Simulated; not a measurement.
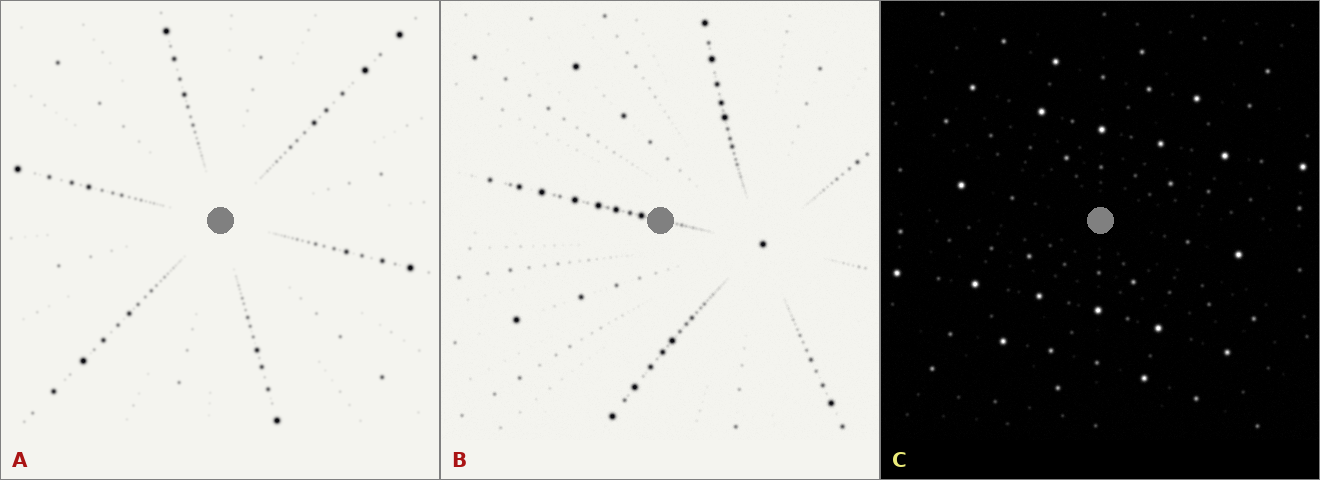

Simulated back-reflection Laue patterns (white X-rays, 0.45 to 2.2 Å, flat plate covering ±45° about the beam, kinematic intensities, seen from the source). Crystal: Si, space group R-3m (No. 166), a = 2.70 Å, c = 20.52 Å (hexagonal axes). Structure: the end point of a relaxation with the program, DFT PBE, scalar-relativistic, plane waves, PAW; the starting structure was generated, so it need not be a known form of this composition.

| atom | site | symmetry | x | y | z |
| --- | --- | --- | --- | --- | --- |
| Si | 3a | -3m | 0.0000 | 0.0000 | 0.0000 |
| Si | 6c | 3m | 0.0000 | 0.0000 | 0.2223 |

The directions [001], [100], [121] point towards the source, in some order. Which is which?

Answer. A: [001], symmetry 3m (a threefold axis with three mirror lines). B: [121], symmetry m (one mirror line). C: [100], symmetry 2 (a twofold rotation only). The Laue class is -3m.

Cost: the PBE cell relaxation behind this (3 atoms in its input) took 2.5 min of wall time on one thread (processor not recorded). The program was a development build.
